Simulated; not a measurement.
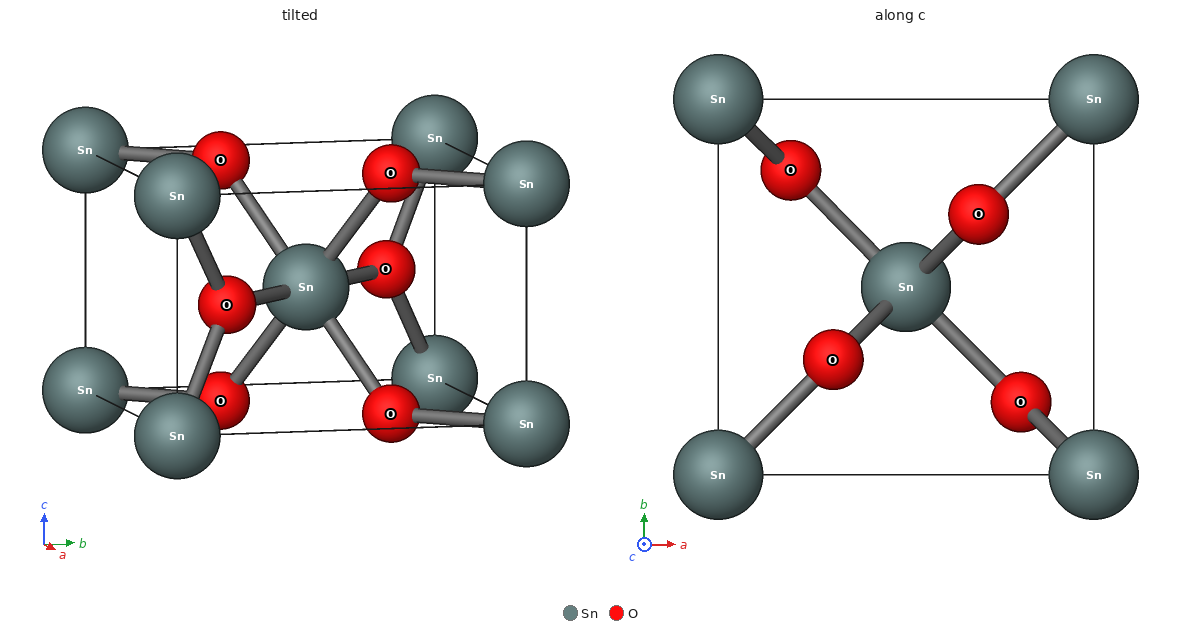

The figure gives a ball-and-stick picture of the atoms, viewed slightly off an axis and along the c axis. The wireframe shows the simulation cell.

Input for the calculation:
```yaml
crystal:
  lattice:
    - [4.8275742947, 0.0, 0.0]
    - [0.0, 4.8275742947, 0.0]
    - [0.0, 0.0, 3.2381011166]
  atoms:
    - { symbol: Sn, position: [0.0, 0.0, 0.0] }
    - { symbol: Sn, position: [0.5, 0.5, 0.5] }
    - { symbol: O, position: [0.3065775573, 0.3065775573, 0.0] }
    - { symbol: O, position: [0.8065775573, 0.1934224427, 0.5] }
    - { symbol: O, position: [0.1934224427, 0.8107204247, 0.5] }
    - { symbol: O, position: [0.6934224427, 0.6934224427, 0.0] }
basis:
  ecutwfc: 420
  ecutrho_ratio: 4
kpoints:
  mp_grid: { grid: [6, 6, 10] }
hamiltonian:
  xc: pbe
scf:
  occupations: { method: gaussian, width: 0.05 }
output:
  forces: true
  stress: true
  eigenvalues: true
  write_density: true
  write_potential: true
  elf: true
  volumetric_format: npy
```
Run as:
```sh
dft run input.yaml --threads 4 --pin off --max-ram 7168MiB --backend cpu --events-out ev --progress --plain --runs-dir out
```

Electronic-structure method: DFT PBE, scalar-relativistic, plane waves, PAW. Parameters: a 420 eV plane-wave basis, 6×6×10 k-mesh, Gaussian smearing of 0.05 eV, no spin polarisation.

Question: What does the calculation say: metal or gapped?

Answer: A semiconductor at this level, with a gap of 0.69 eV on the k-mesh (the true edges may lie between mesh points, so the gap can be somewhat smaller).

Question: What is the computed pressure?

Answer: The computed pressure is 0.1 GPa, close to zero.

Its origin is a structure type known for this compound. The cell was then strained or its atoms displaced on purpose. It was run through an electronic-structure code as a DFT input.

Timing: the PBE single point behind this (6 atoms in its input) took 8.8 s (wall time) on 4 threads of Arm Neoverse V2, with a peak memory of 0.5 GiB. The host was shared, so the time is rough. The program was a development build.
